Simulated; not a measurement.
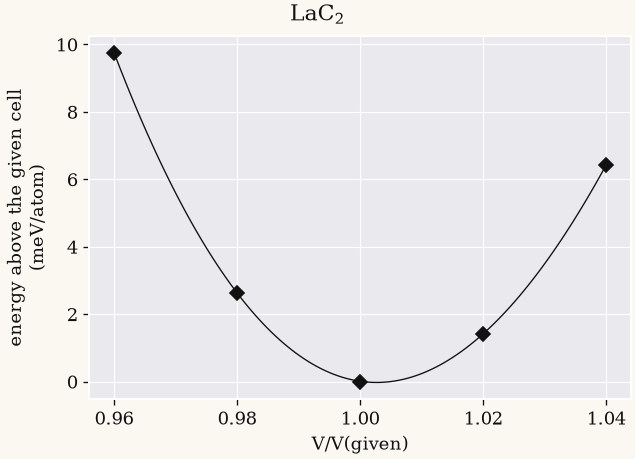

The figure shows the energy above the given cell against V/V(given) for LaC₂, space group I4/mmm (No. 139) (cell built by us, not taken from a database).

Starting cell:
```yaml
crystal:
  lattice:
    - [-1.96797, 1.96797, 3.27276]
    - [1.96797, -1.96797, 3.27276]
    - [1.96797, 1.96797, -3.27276]
  atoms:
    - { symbol: La, position: [0.00000, 0.00000, 0.00000] }
    - { symbol: C, position: [0.40206, 0.40206, 0.00000] }
    - { symbol: C, position: [0.59794, 0.59794, 0.00000] }
```

How it was computed, with an electronic-structure code: plane-wave density functional theory, PAW datasets, Gaussian smearing 0.05 eV: equation of state, the given cell scaled in volume with shape and atoms relaxed at each volume (as far as symmetry leaves them free); third-order Birch-Murnaghan fit. Level: HSE06, no spin polarisation.

- PAW set: soft_2
- wave cutoff: 420 eV
- k mesh: 8×8×8

V(given) is 16.90 Å³/atom.

From this curve and the settings, what does the calculation give for the pressure at the same points?

The pressure falls from 4.531 GPa at V/V(given) 0.96 to −3.146 GPa at 1.04, and changes sign near 1.00.

| V/V(given) | pressure (GPa) |
| --- | --- |
| 0.96 | 4.531 |
| 0.98 | 2.276 |
| 1.00 | 0.255 |
| 1.02 | −1.547 |
| 1.04 | −3.146 |

Note: filled bands differ between k-points; stress loosely converged; the mesh of this hybrid run is coarse for a metal.

Wall times with 3 atoms in the input, where recorded: HSE06 fixed-volume relaxation (4 runs), 2.8 to 3 min each; HSE06 single point, 5.4 min. They ran on 4 threads of Arm Neoverse V2. Launch command: `dft run input.yaml --threads 4 --pin off --max-ram 8192MiB --backend cpu --events-out ev --progress --plain --runs-dir out`. This isn't a like-for-like benchmark. The hosts were shared, so the times are rough. The program was a development build.
